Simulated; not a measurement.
AlAs (space group P6_3/mmc, No. 194). Coordinates: the end point of a relaxation with DFT, r2SCAN, plane waves, PAW; the starting structure was generated, so it need not be a known form of this composition.

```
CELL_PARAMETERS angstrom
3.75797 0.00000 0.00000
-1.87899 3.25450 0.00000
0.00000 0.00000 5.90689
ATOMIC_POSITIONS crystal
Al 0.00000 0.00000 0.00000
Al 0.00000 0.00000 0.50000
As 0.33333 0.66667 0.25000
As 0.66667 0.33333 0.75000
```

Bonds are taken as Al–As below 3 Å; no other contact counts. The graph is simplified in the usual way: terminal and isolated atoms are pruned, two-connected atoms become edges.

Derive the underlying net.

The result is a binodal (6,6)-connected, three-periodic net: As is a 6-connected node; Al is a 6-connected node, in the ratio 1:1. It is the nia net, known from NiAs. It is a single net, without interpenetration.

```
node  links  point symbol  coordination sequence
  As      6         4⁹·6⁶         6 18 42 74 114
  Al      6        4¹²·6³         6 20 42 74 114
```

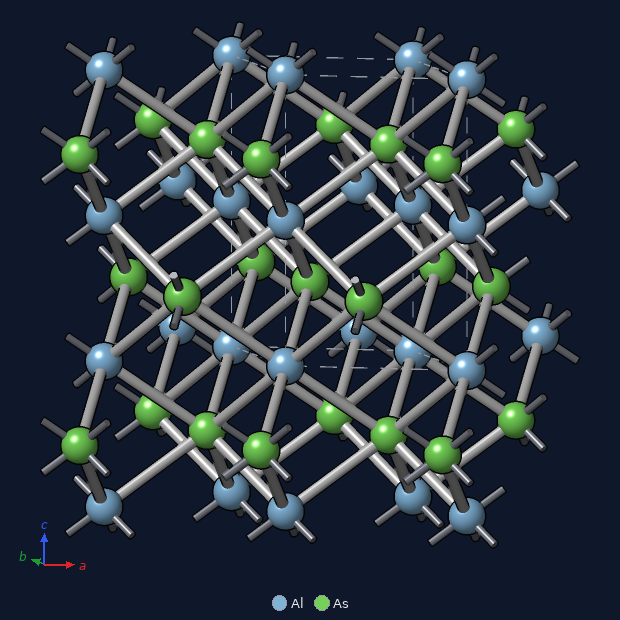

Nodes are coloured by element. Edges to nodes outside the piece are drawn as stubs.

Run time: the r2SCAN relaxation behind this (4 atoms in its input) took 20 s of wall time on 2 threads (processor not recorded). The command was `dft run input.yaml --threads 2 --pin off --max-ram 2211MiB --backend cpu --events-out ev --progress --plain --runs-dir out`. The program was a development build.
